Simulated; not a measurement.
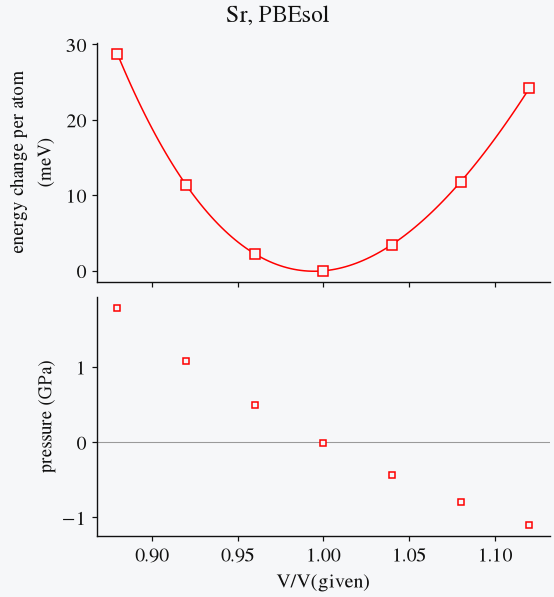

The picture above shows the energy change per atom and pressure against V/V(given) for Sr, space group P6/mmm (No. 191).

Cell as given: a = 6.729 Å, b = 6.729 Å, c = 4.014 Å, α = 90.00°, β = 90.00°, γ = 120.00°; 3 atoms.

Computed with an electronic-structure code: plane-wave DFT, scalar-relativistic PAW made under PBE with cores redone for the functional, no dispersion; the given relaxed cell is scaled uniformly, energy at zero smearing counts from the unscaled cell, pressure at the given Fermi-Dirac smearing is positive in compression. Level: PBEsol, no spin polarisation.

| setting | value |
| --- | --- |
| wave cutoff | 420 eV |
| smearing width | 0.1 eV |
| k mesh | 6×6×9 |

V(given) is 52.46 Å³/atom; the printed pressures vanish at a volume slightly off the minimum of the energy fit, as a finite basis (Pulay stress) and smearing make them.

Question: Give the fitted equation-of-state parameters.

Answer: A third-order Birch–Murnaghan fit gives V0 = 52.18 Å³/atom, B0 = 11.2 GPa and B′ = 3.4.

Question: What does the pressure do across the range?

Answer: It falls from 1.79 GPa at V/V(given) 0.88 to −1.10 GPa at 1.12, and changes sign near 1.00.

Time and hardware: 7 timed runs behind this (PBEsol equation of state; inputs of 3 atoms) needed 2.9 to 5.6 s of wall time each (median 3.2 s), on 2 threads (processor not recorded). The program was a development build.
